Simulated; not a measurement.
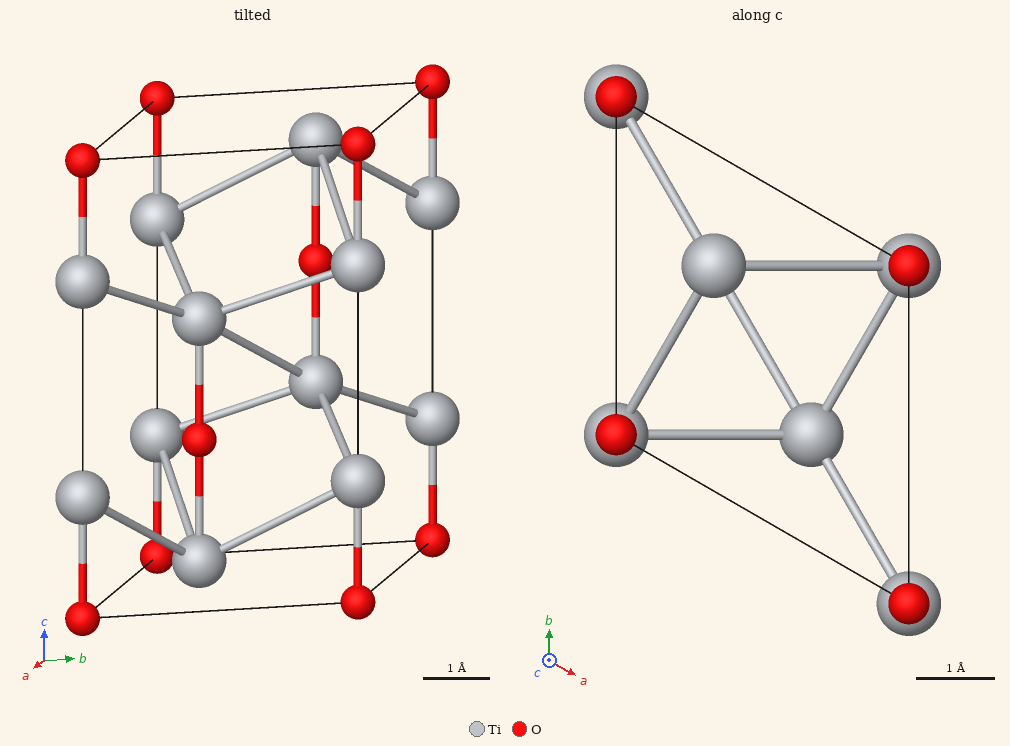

The crystal in a ball-and-stick representation, seen slightly off an axis and along the c axis. The frame is the conventional unit cell; atoms at its boundary are shown with their periodic copies. Cell: a = 4.35 Å, b = 4.35 Å, c = 7.19 Å, α = 90.00°, β = 90.00°, γ = 120.00°.

It goes back to a random cell made by a generator, so it need not be a real form of the compound. Earlier steps of the study may have refined or changed the cell and positions. An electronic-structure calculation with the program was run on it.

Question: Describe the crystal.

Answer: Its composition is Ti$_{2}$O. Space group R-3m (No. 166), lattice rhombohedral (trigonal R). The cell holds 9 atoms (6 Ti, 3 O), Z = 3.

Calculation details: unnamed code, DFT PBE, scalar-relativistic, plane waves, PAW; plane waves up to 420 eV, k-points about 0.16 Å⁻¹ apart, Gaussian smearing of 0.1 eV, no spin polarisation.

Question: Does it come out as a metal, or with a gap?

Answer: A metal: bands cross the Fermi level.

Question: What charge does Bader's analysis assign to each element?

Answer: Ti +0.69 e; O -1.38 e.

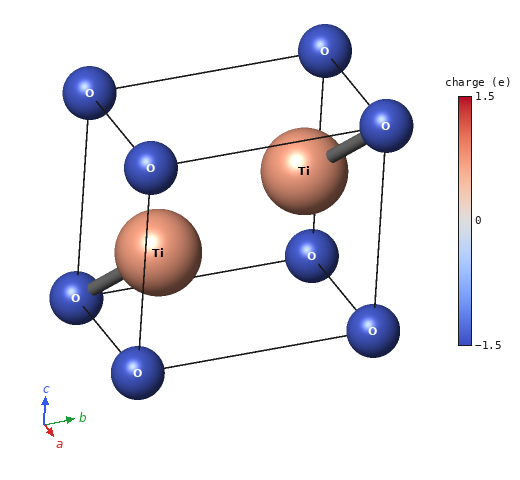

The atoms coloured by those charges. The run's cell of 3 atoms is drawn, so axes and origin can differ from the first picture.

Question: Is this the optimised geometry for these settings?

Answer: Yes. All forces vanish to within 0.01 eV/Å. The pressure is 0.0 GPa, close to zero.

The PBE single point behind this (3 atoms in its input) took 58 s (wall time) on one thread of AMD EPYC 7R43 (Zen 3), with a peak memory of 0.5 GiB. The command was `dft run input.yaml --threads 1 --pin off --max-ram 2560MiB --backend cpu --events-out ev --progress --plain --runs-dir out`. The host was shared with other jobs. The program was a development build.
